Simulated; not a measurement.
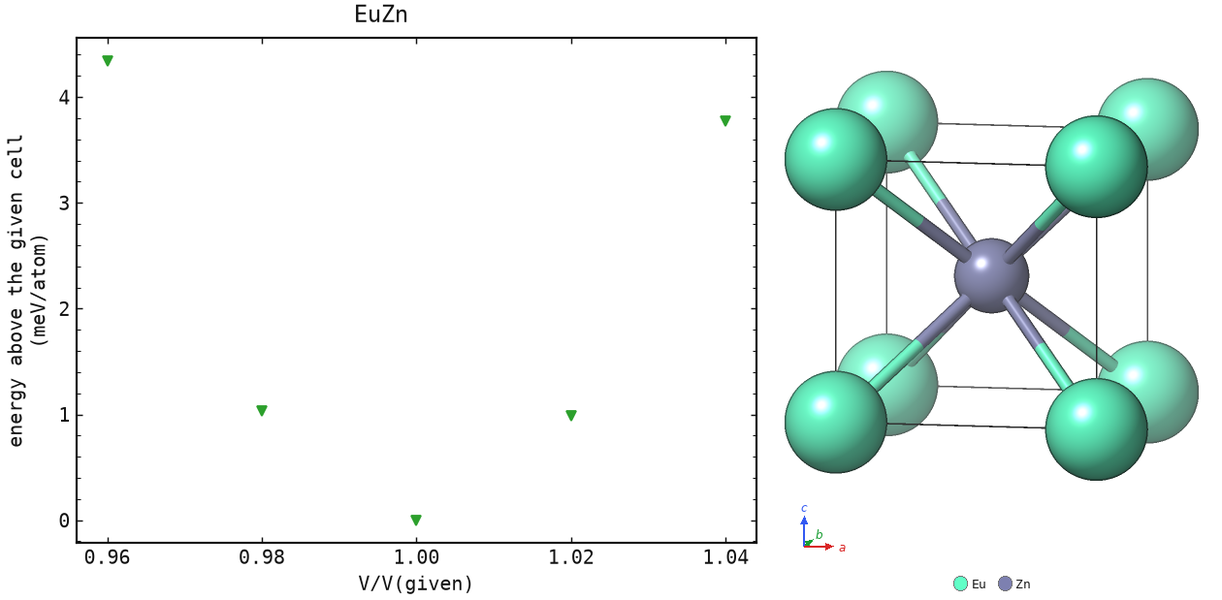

**Figure.** Energy above the given cell against V/V(given) for EuZn, space group Pm-3m (No. 221) (cell built by us, not taken from a database). The conventional cell is drawn beside the plot.

V(given) is 27.23 Å³/atom.

The energy above the given cell is 4.34 meV/atom at V/V(given) 0.96 and 3.77 meV/atom at 1.04; the lowest computed point is at V/V(given) 1.00 (0.00 meV/atom), and no other minimum shows. The bulk modulus is 29.7 GPa. The bulk modulus pressure slope is 5.33. The gap on the k mesh is 0 eV.

Computed with an electronic-structure code: plane-wave density functional theory, PAW datasets, Gaussian smearing 0.05 eV: equation of state, the given zero-pressure cell scaled in volume with shape and atoms relaxed (as far as symmetry leaves them free). Level: revPBE with D4, collinear spin. Hubbard U_eff: Eu 6 eV. The state reached is ferromagnetic.

- exact exchange fraction: 0
- fraction rule: fixed
- exchange screening: 0 1/Å
- wave cutoff: 420 eV
- k mesh: 8×8×8

Cell as given: a = 3.791 Å, b = 3.791 Å, c = 3.791 Å, α = 90.00°, β = 90.00°, γ = 90.00°; 2 atoms.

Keep in mind: filled bands differ between k-points; no spin-orbit coupling, which matters for these elements; state of the open shells carried from another run.

Cost: 5 of the runs behind this (inputs of 2 atoms) needed 3.2 to 3.5 s of wall time each (median 3.3 s), on 4 threads of Arm Neoverse V2. Launch command: `dft run input.yaml --threads 4 --pin off --max-ram 6144MiB --backend cpu --events-out ev --progress --plain --runs-dir out`. The hosts were shared, and the program was a development build.
